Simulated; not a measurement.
System: K3As, space group Fm-3m (No. 225), 4 atoms in the primitive cell, relaxed with r2SCAN; cubic a = 8.054 Å. Starting point: PBE, built-in PAW set, no spin polarisation, no spin-orbit coupling, 4×4×4 k mesh, 420 eV cutoff, fixed occupations. Many-body step: G0W0 with empty bands 212, screening cutoff 80 eV and frequency treatment contour deformation.

In PBE the smallest gap over these k points is 0.67 eV, with direct gaps of 0.71 eV at Γ, 1.86 eV at X and 2.43 eV at W.

### What does G0W0 give?

Over the k points that were corrected, the smallest gap goes from 0.67 eV in PBE (X to Γ) to 1.27 eV in G0W0 (direct at Γ to within 0.02 eV), a change of +0.60 eV (+89 %). Counted from the valence top, the lowest empty level moves by +0.60 eV at Γ, +0.67 eV at X and +0.75 eV at W; over the 8 points that were corrected the shifts run from +0.60 to +0.79 eV: a spread of 0.19 eV on a mean of 0.69 eV, so one scissor shift describes this level only roughly. The quasiparticle weight (renormalisation factor) lies between 0.67 and 0.72 for the top filled and first empty levels.

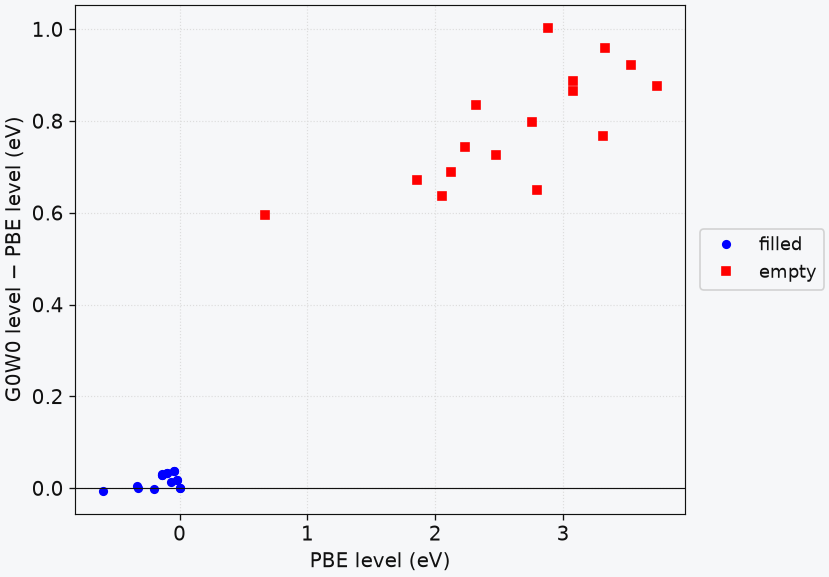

Change of each level from PBE to G0W0 against its PBE energy, both sets counted from their own valence top.

| k point | PBE direct gap (eV) | G0W0 direct gap (eV) |
| --- | --- | --- |
| Γ | 0.71 | 1.27 |
| X | 1.86 | 2.53 |
| W | 2.43 | 3.18 |

The GW screening of so narrow a gap isn't settled on this k mesh. Spin-orbit coupling is left out, which matters for As. The k mesh is thin for GW. The cell was built by a generator and needn't be a form met in nature. Bands, cutoffs and mesh are finite, so these values aren't at the basis limit.

Cost: the run behind this (4 atoms in its input) needed 63 s of wall time on 2 threads of Arm Neoverse V1, with a peak memory of 0.56 GiB. The command was `dft run input.yaml --threads 2 --pin off --max-ram 3686MiB --backend cpu --events-out ev --progress --plain --runs-dir out`. The host was shared, so the time is rough. The program was a development build.
